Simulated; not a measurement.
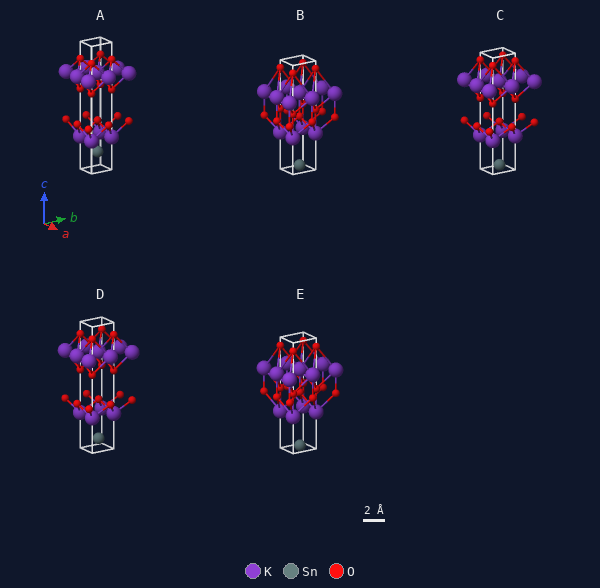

5 geometries from one relaxation of a crystal of K2SnO3 (a generated structure, set up in P3m1) (coarse preliminary run), in shuffled order. Style: ball-and-stick. Shown: the cell of the calculation, slightly off an axis.

All numbers below come from an electronic-structure code, DFT PBE, scalar-relativistic, plane waves, PAW. Set-up: plane-wave cutoff 420 eV; k-point mesh 6 × 6 × 2; occupations gaussian; smearing width 0.1 eV; no spin polarisation; cell and atoms relaxed; force threshold 0.04 eV/Å; at most 70 steps.

> Order the frames from highest to lowest energy.

A, D, C, B, E. They are steps 0, 4, 8, 14, 23, at +12.040 eV per cell of the calculation, +4.815 eV per cell of the calculation, +2.043 eV per cell of the calculation, +0.381 eV per cell of the calculation relative to the last. An O atom moves most relative to the cell: 1.31 Å along +c. By element the largest moves are O 1.31 Å, Sn 1.29 Å, K 0.85 Å. Cell: a = b 3.158 → 3.613 Å (+14.4 %), c 12.851 → 11.167 Å (−13.1 %). Volume +13.7 %. Near-neighbour distances that change, for instance: K–O 4.796 → 2.318 Å, K–O 4.809 → 2.341 Å, K–Sn 2.474 → 4.156 Å, O–Sn 3.820 → 2.301 Å. New bonds form, among them: K–O (4.80 → 2.32 Å), K–O (4.81 → 2.34 Å), O–Sn (3.82 → 2.30 Å). Bond angles that change, for instance: K–O–K 83.6° → 67.3°, O–K–O 83.6° → 67.3°, O–K–O 79.4° → 90.7°. The space group stays P3m1 (No. 156). The energy falls by 12.040 eV per cell of the calculation in 21 accepted moves (23 points after the start). The largest force component goes from 9.7 to 0.035 eV/Å. Pressure: 22.38 GPa at the start and 0.07 GPa at the end. At 2 points the geometry stayed and the basis and grid were re-selected for the new cell (energy shift of 0.136 eV per cell of the calculation at most each time). Cost: 3.6 min on 1 thread of Intel(R) Xeon(R) Processor @ 2.70GHz, with other jobs on the host, peak memory 0.4 GiB.

Limits of the set-up: layers or molecules are held without a dispersion correction, so any spacing between them is unreliable.
